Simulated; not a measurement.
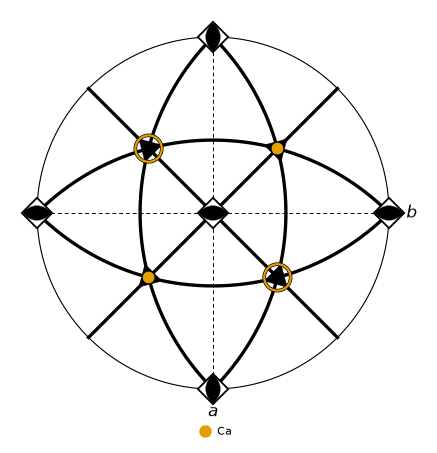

Directions from one calcium atom at (3/4, 3/4, 3/4) to its bonded neighbours, in stereographic projection down c (filled: above the plane of the page or in it, open: below). Crystal: Ca, the input geometry of an electronic-structure calculation (not necessarily at equilibrium); the starting structure was generated, so it need not be a known form of this composition. Symmetry computed with spglib at a tolerance of 0.002 Å; standard conventional cell.

Neighbours are counted up to 4.26 Å for Ca. The symmetry elements of the site are drawn in: heavy lines are mirror planes (a heavy rim: a mirror in the plane of the page); lens, triangle, square and hexagon are 2-, 3-, 4- and 6-fold axes, a lens in an open square is −4, a triangle in an open hexagon −6; thin dashed diameters join the ends of axes that lie in the page; a small open circle marks inversion.

```
Ca
1.0
     8.78089    0.00000    0.00000
     0.00000    8.78089    0.00000
     0.00000    0.00000    8.78089
Ca
8
Direct
  0.75000 0.75000 0.75000
  0.00000 0.50000 0.00000
  0.75000 0.25000 0.25000
  0.00000 0.00000 0.50000
  0.25000 0.75000 0.25000
  0.50000 0.50000 0.50000
  0.25000 0.25000 0.75000
  0.50000 0.00000 0.00000
```

### How many neighbours are there, and at what angles?

4: 4 Ca at 3.80 Å. Angles between bonds: 109° (6×).

### What is the site's symmetry in the crystal?

Point group -43m (Td), order 24: three −4 axes, four threefold axes, six mirror planes. In No. 227, Fd-3m, origin choice 1 this is Wyckoff position 8b.

Run time: the run behind this (2 atoms in its input) needed 3.2 s of wall time on 2 threads (processor not recorded). The program was a development build.
